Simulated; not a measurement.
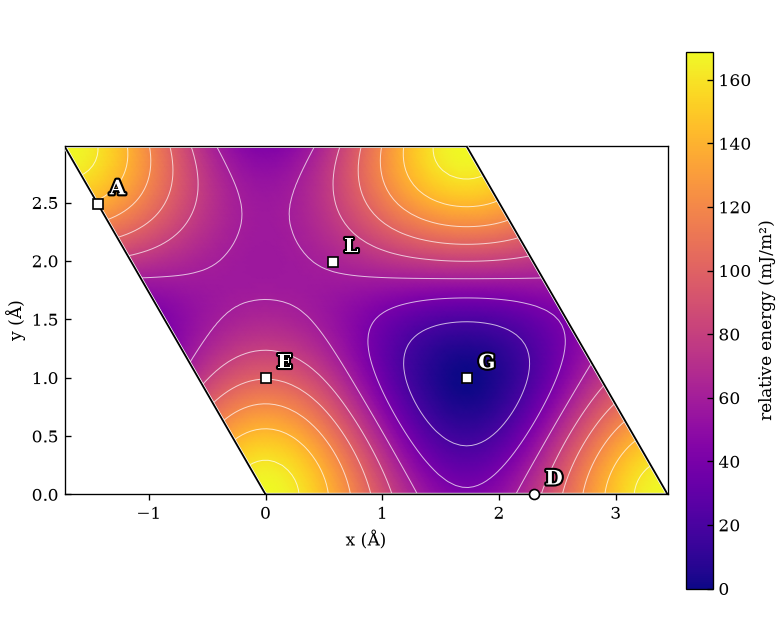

A bilayer of two Te₂Mo sheets of the 1T type (6 atoms in the cell). 
- The upper layer of a bilayer is slid over the lower one; relaxed at each slide: nothing; the origin of the map has Te6 above Te2; the distance between the facing planes is held at 3.73 Å.
- Places are given modulo a cell vector. The map is drawn in real space over the plane of the slide.
- The scan uses a 6 × 6 grid; 10 points were computed and 26 follow by symmetry.
- All energies are given in mJ/m² relative to the lowest grid point.
- At a held distance the lowest stacking need not be the one that binds best once the distance relaxes.
- Theory: DFT PBE+D3(BJ), scalar-relativistic, plane waves, PAW. Settings: cutoff 420 eV, k-mesh 12×12×1, gaussian smearing 0.1 eV, no spin polarisation.

Drawn: a smooth colour map with a few white contour lines, the outline of one cell of the plane, lettered points. Between grid points the surface is interpolated.

> Is A the lowest point of the computed grid?

No. A lies 136 mJ/m² above the lowest grid point, which is at (4/6, 2/6) of the cell vectors.

> What kind of point is each of D, G: minimum, saddle, maximum or slope?

D: on a slope; G: minimum. (In these two coordinates alone; a stationary point may lie a little off the grid point.)

PAW datasets: the set soft_1.

Timing: the run behind this (6 atoms in its input) took 5.2 min on one thread of Intel Xeon 6975P-C (Granite Rapids). Launch command: `dft run input.yaml --threads 1 --pin off --max-ram 3072MiB --backend cpu --events-out ev --progress --plain --runs-dir out`. The host was shared, and the program was a development build.
